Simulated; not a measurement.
Given this structure, the geometry relaxed with the program, DFT, PBE, plane waves (420 eV) with PAW, scalar-relativistic; the starting structure was generated, so it need not be a known form of this composition, written in its standard cell:

```
Al
1.0
     5.13601    0.00000    0.00000
     0.00000    5.13601    0.00000
     0.00000    0.00000    5.13601
Al
8
Direct
  0.00000 0.00000 0.00000
  0.50000 0.50000 0.50000
  0.25000 0.00000 0.50000
  0.75000 0.00000 0.50000
  0.50000 0.25000 0.00000
  0.50000 0.75000 0.00000
  0.00000 0.50000 0.25000
  0.00000 0.50000 0.75000
```

What does the kinematic electron diffraction pattern along [110] look like at 200 kV (B = 1 Å²)?

The spots form a rectangular net whose two shortest vectors correspond to d = 3.63 Å and 2.57 Å, 90.0° apart. They are 1 -1 0 (itself too weak to see) and 0 0 2. The pattern has symmetry 2mm. A glide plane extinguishes reflections such as 1 -1 -1, 1 -1 1, 2 -2 -1; a screw axis and a glide plane both extinguish reflections such as 0 0 1, 0 0 3, 0 0 5; reflections such as 1 -1 0, 2 -2 0, 1 -1 -4 are allowed by the space group alone, but for these atoms absent or too weak to see.

Strongest reflections with d > 1.00 Å, one of each family (|F|² from tabulated Gaussian fits of the electron scattering factors, times a small damping for the curvature of the Ewald sphere):

```json
{"hkl": "0 0 2", "d (Å)": "2.568", "I (strongest = 100)": "100"}
{"hkl": "1 -1 2", "d (Å)": "2.097", "I (strongest = 100)": "58"}
{"hkl": "0 0 4", "d (Å)": "1.284", "I (strongest = 100)": "53"}
{"hkl": "2 -2 2", "d (Å)": "1.483", "I (strongest = 100)": "21"}
{"hkl": "3 -3 2", "d (Å)": "1.095", "I (strongest = 100)": "8"}
```

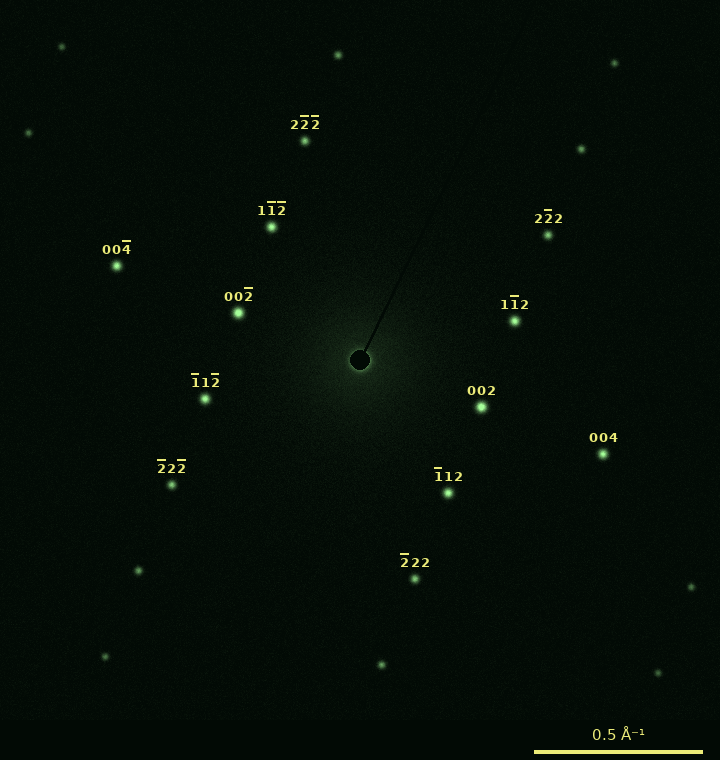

Calculated pattern, seen from the source side with [110] pointing towards the source.

Run time: the PBE relaxation behind this (8 atoms in its input) took 6.5 s (wall time) on 2 threads (processor not recorded). The program was a development build.
